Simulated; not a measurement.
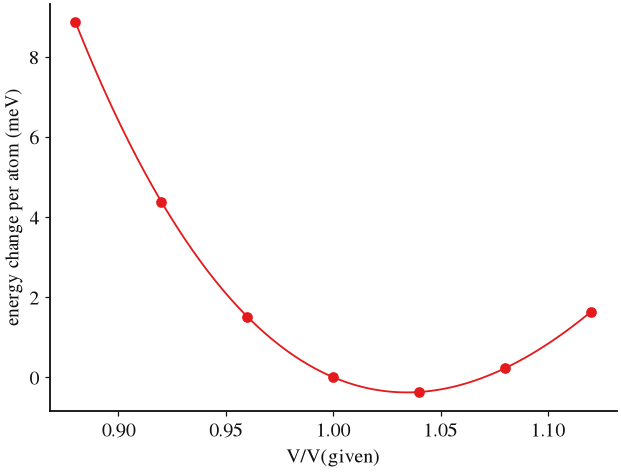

The figure shows the energy change per atom against V/V(given).

How it was computed, with an electronic-structure code: plane-wave DFT, scalar-relativistic PAW made under PBE with cores redone for the functional, no dispersion; the given relaxed cell is scaled uniformly, energy at zero smearing counts from the unscaled cell, pressure at the given Fermi-Dirac smearing is positive in compression. Level: RPBE, no spin polarisation.

**For which of these solids was it computed?**
A. Re, Fd-3m (No. 227), 22.9 Å³/atom
B. Sb, P6_3/mmc (No. 194), 28.1 Å³/atom
C. Cs, Fd-3m (No. 227), 210.6 Å³/atom

C, Cs: energy change per atom from −0.37 meV to 8.86 meV, V0 217.8 Å³/atom, B0 0.484 GPa. The others give: Sb, energy change per atom from 0.00 meV to 93.62 meV, V0 28.14 Å³/atom, B0 56.3 GPa; Re, energy change per atom from 0 meV to 216 meV, V0 22.86 Å³/atom, B0 171 GPa.

Timing: 21 timed runs behind this (RPBE equation of state; inputs of 2 to 4 atoms) needed 0.89 to 4.3 s of wall time each (median 1.3 s), on 2 threads (processor not recorded). The program was a development build.
